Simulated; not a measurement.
# TlF: what the fields show

Input

```
crystal:
  lattice:
    - [4.6161701751, 0.0, 0.0]
    - [-2.3080850875, 3.9977206398, 0.0]
    - [0.0, 0.0, 5.5792106945]
  atoms:
    - { symbol: Tl, position: [0.3333333333, 0.6666666667, -0.0627156511] }
    - { symbol: Tl, position: [0.6666666667, 0.3333333333, 0.4372843489] }
    - { symbol: F, position: [0.3333333333, 0.6666666667, 0.4377156511] }
    - { symbol: F, position: [0.6666666667, 0.3333333333, 0.9377156511] }
kpoints:
  mp_grid: { grid: [6, 6, 4] }
hamiltonian:
  xc: r2scan
scf:
  occupations: { method: fixed }
  n_extra_bands: 5
output:
  forces: true
  stress: true
  eigenvalues: true
  write_density: true
  write_potential: true
  elf: true
  volumetric_format: npy
```

Command:

```sh
dft run input.yaml --threads 4 --pin off --max-ram 3686MiB --backend cpu --events-out ev --progress --plain --runs-dir out
```

Below, planes, directions and counts refer to the conventional cell (a = 4.62 Å, b = 4.62 Å, c = 5.58 Å, α = 90.00°, β = 90.00°, γ = 120.00°).

Space group P6₃/mmc (the run itself found P63mc); started from the wurtzite prototype, which need not be the ambient phase.

Computed with DFT, r2SCAN, plane waves, PAW.

In a PAW calculation such maps are meaningful between the atoms, not at the nuclei.

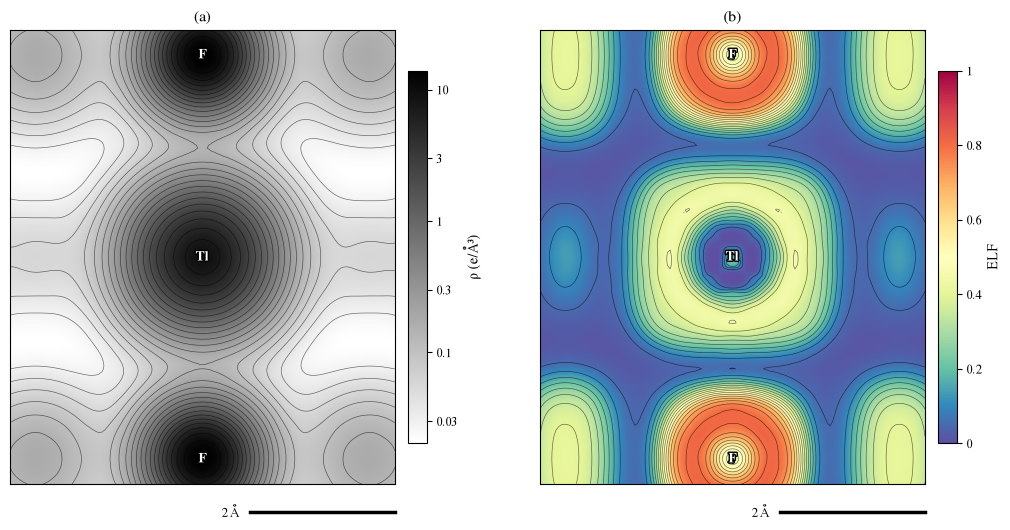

Figure 1. (a) valence charge density (pseudo); (b) ELF on the (010) plane of the conventional cell.

What does the map show?

The plane passes through Tl and F nuclei. Tl–F (2.79 Å): ρ at the midpoint is about 0.16 e/Å³; the ELF is about 0.10 at the midpoint; no localised pair shows between them. Between the atoms the lowest density in this plane is 0.02 e/Å³.

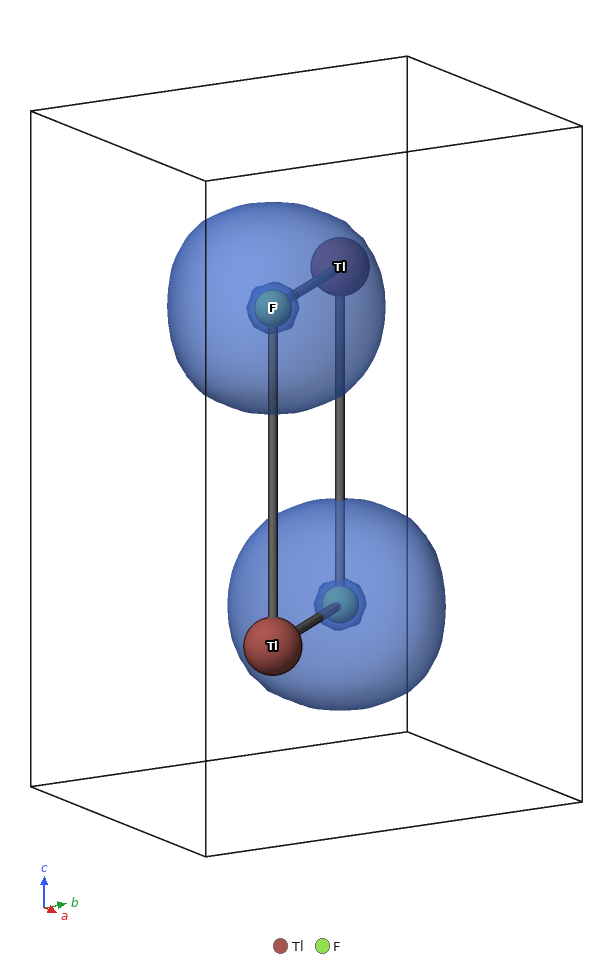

Figure 2. Isosurface of the ELF at 0.6 (blue), seen slightly off an axis. Only the valence region is drawn (cores and ρ < 0.01 e/Å³ removed). Sticks mark near contacts.

What do the ELF domains correspond to?

The ELF exceeds this value in two regions wrapped around F (the valence shell of each), counted in one cell of 4 atoms. Any copies at cell faces, edges or corners count once. Along the contacts the grid gives the following. Tl–F (2.67 Å): the ELF is about 0.10 at the midpoint (no shared electron pair shows on this line).

Does the calculation give a band gap?

It is gapped, with a Kohn–Sham gap of 3.3 eV at the computed k-points, an upper bound to the gap of this method.

The r2SCAN single point behind this (4 atoms in its input) took 7.7 s of wall time on 4 threads of Arm Neoverse N1, with a peak memory of 0.56 GiB. The host was shared, so the time is rough. The program was a development build.
